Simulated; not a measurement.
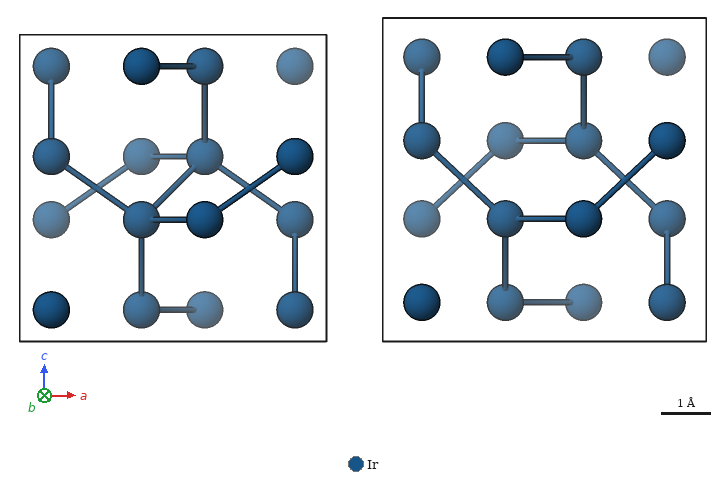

Two geometries of a crystal of Ir (built on the Si_206 type) (coarse preliminary run), drawn at one scale. One is the start of a relaxation, the other its converged end. A ball-and-stick model of the conventional cell (2 times the calculation's cell), seen along the b axis. Lengths and directions refer to the drawn axes.

These are results of DFT PBE, scalar-relativistic, plane waves, PAW, not measurements. Set-up: plane-wave cutoff 420 eV; k-point mesh 4 × 4 × 4; occupations gaussian; smearing width 0.1 eV; no spin polarisation; cell and atoms relaxed; force threshold 0.04 eV/Å; at most 70 steps.

Which geometry has the lower energy?

Answer. The right one is the relaxed one. Case: Si type (Ia-3, No. 206). Over 8 accepted moves (10 points after the start) the energy falls by 848 meV per atom. The largest force component goes from 3.2 to 0.015 eV/Å. The pressure goes from 70.31 to 0.20 GPa. The line search rejected the trial step at point 5 of the run, counted from 0. The SCF was repeated once at an unchanged geometry on a basis and grid sized afresh for the cell, which shifted the energy by 1.3 meV per atom at most. The largest moves relative to the cell, 0.21 Å, are those of Ir atoms. The drawn cell changes as follows: a = b = c 6.325 → 6.669 Å (+5.4 %); the volume changes by +17.2 %. Some distances before and after: Ir–Ir 2.257 → 2.793 Å, Ir–Ir 2.271 → 2.359 Å. The space group stays Ia-3 (No. 206). The run took roughly 50 core-seconds on a shared host.
